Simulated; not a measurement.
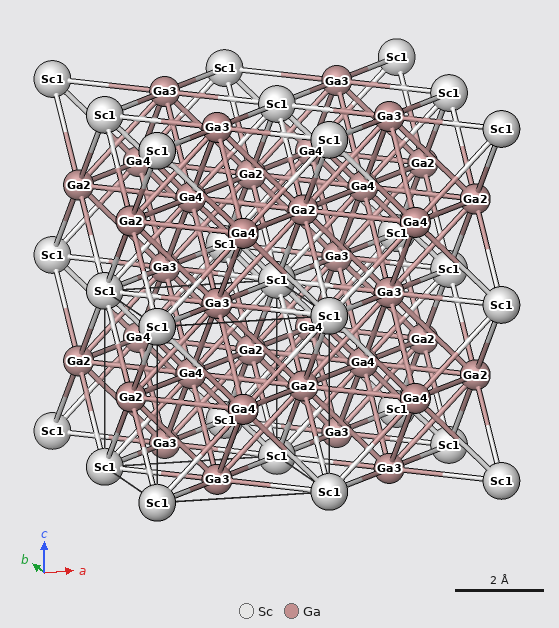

This is a crystal of ScGa$_{3}$ (built on the AuCu3 type). Style: ball-and-stick. Shown: the cell of the calculation, repeated 2 × 2 × 2 with one cell outlined, slightly off an axis.

Level of theory: DFT PBE, spin-orbit coupling, plane waves, PAW. (plane-wave cutoff 420 eV; k-point mesh 8 × 8 × 8; occupations gaussian; smearing width 0.05 eV; spin-orbit)

Change: The cell is strained by +1.5 % along [1 0 1], −1.5 % along [1 0 −1], none along the third axis (volume 0.0 %), the atoms keeping their fractional coordinates. No relaxation follows.

The input:
```yaml
crystal:
  lattice:
    - [4.1236306124, 0.0, 0.0618544592]
    - [0.0, 4.1236306124, 0.0]
    - [0.0618544592, 0.0, 4.1236306124]
  atoms:
    - { symbol: Sc, position: [0.0, 0.0, 0.0] }
    - { symbol: Ga, position: [0.0, 0.5, 0.5] }
    - { symbol: Ga, position: [0.5, 0.5, 0.0] }
    - { symbol: Ga, position: [0.5, 0.0, 0.5] }
basis:
  ecutwfc: 420
  ecutrho_ratio: 4
kpoints:
  mp_grid: { grid: [8, 8, 8] }
hamiltonian:
  xc: pbe
scf:
  occupations: { method: gaussian, width: 0.05 }
output:
  forces: true
  stress: true
  eigenvalues: true
  populations: true
magnetization:
  noncollinear: true
  spin_orbit: true
```

Run as
```bash
dft run input.yaml --threads 4 --pin off --max-ram 7168MiB --backend cpu --events-out ev --progress --plain --runs-dir out
```

What is the effect?

It costs 2.4 meV per atom. Pressure: 0.0 GPa before, 0.1 GPa after. The principal stresses (compression positive) are 1.5 GPa along [1 0 −1], −0.1 GPa along b, −1.2 GPa along [1 0 1]. All forces vanish by symmetry. Among the bonded contacts that change: Ga–Sc 2.916 → 2.872 to 2.960 Å, Ga–Ga 2.916 → 2.872 to 2.960 Å. The space group (tolerance 0.01 Å) goes from Pm-3m (No. 221) to Cmmm (No. 65).

The changed structure in the same view:

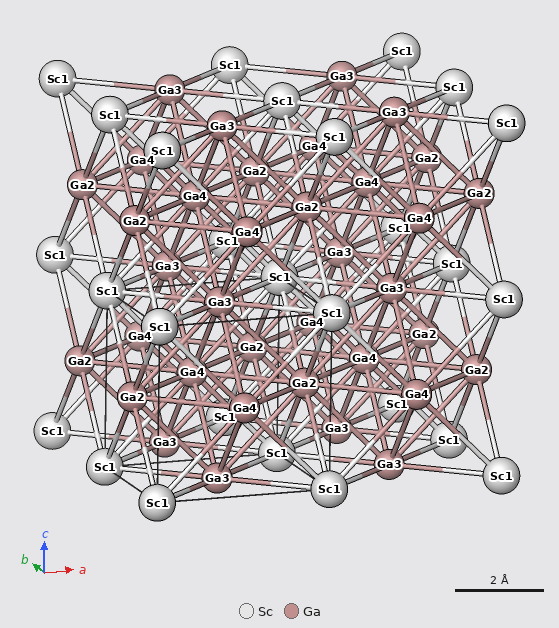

Time and hardware: of two timed runs behind this (PBE single point with spin-orbit coupling; inputs of 4 atoms), the shorter took 11 s of wall time and the longer 36 s, on 4 threads of Arm Neoverse V1. The hosts were shared with other jobs. The program was a development build.
